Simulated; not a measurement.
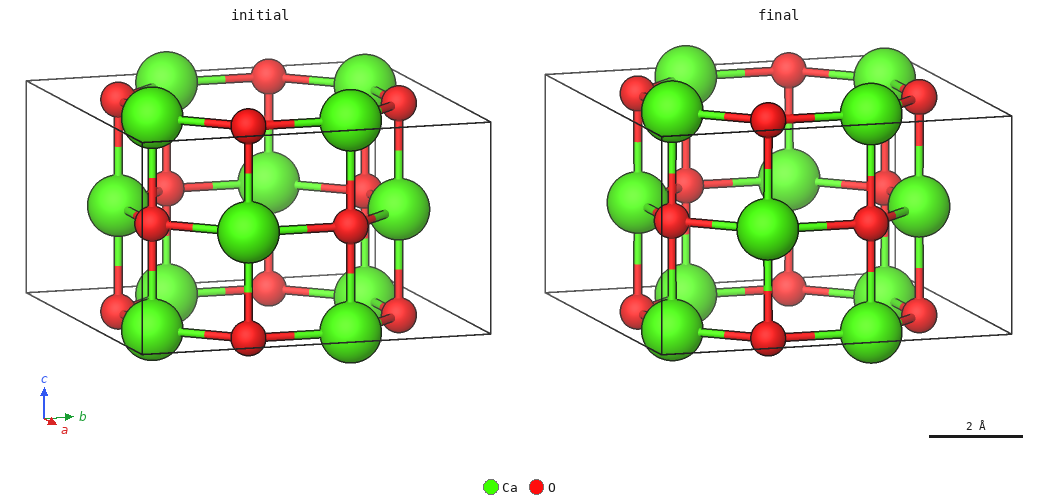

The structure of solid CaO (a generated structure, set up in I4/mcm) before (left) and after (right) a relaxation, at one scale.

The picture is a ball-and-stick view of the conventional cell (2 times the calculation's cell), seen slightly off an axis. Lengths and directions refer to the drawn axes.

All numbers below come from DFT PBE, scalar-relativistic, plane waves, PAW. Settings: plane-wave cutoff 420 eV; k-point mesh 8 × 8 × 8; occupations gaussian; smearing width 0.02 eV; no spin polarisation; cell and atoms relaxed; force threshold 0.01 eV/Å; at most 80 steps.

Describe what moved and what it gained.

Over 5 accepted moves (7 points after the start) the energy falls by 12.0 meV per atom. The largest force component goes from 0.19 to 0.00034 eV/Å. Pressure: 3.58 GPa at the start and 0.01 GPa at the end. The SCF was repeated twice at an unchanged geometry on a basis and grid sized afresh for the cell, which shifted the energy by 1.7 meV per atom at most. The largest moves relative to the cell, 0.014 Å, are those of Ca atoms. By element the largest moves are Ca 0.014 Å, O 0.002 Å. The volume changes by +3.7 %, with a = b 7.908 → 7.938 Å (+0.4 %), c 4.634 → 4.771 Å (+2.9 %). Some distances before and after: Ca–Ca 3.277 → 3.345 Å, Ca–O 2.317 → 2.385 Å, Ca–Ca 3.277 → 3.317 Å, Ca–O 2.317 → 2.337 Å. The space group stays I4/mcm (No. 140).

The PBE cell relaxation behind this (8 atoms in its input) took 2.5 min of wall time on one thread of Intel Xeon Platinum 8259CL (Skylake/Cascade Lake), with a peak memory of 0.63 GiB. The command was `dft run input.yaml --threads 1 --pin off --max-ram 2560MiB --backend cpu --events-out ev --progress --plain --runs-dir out`. The host was shared, and the program was a development build.
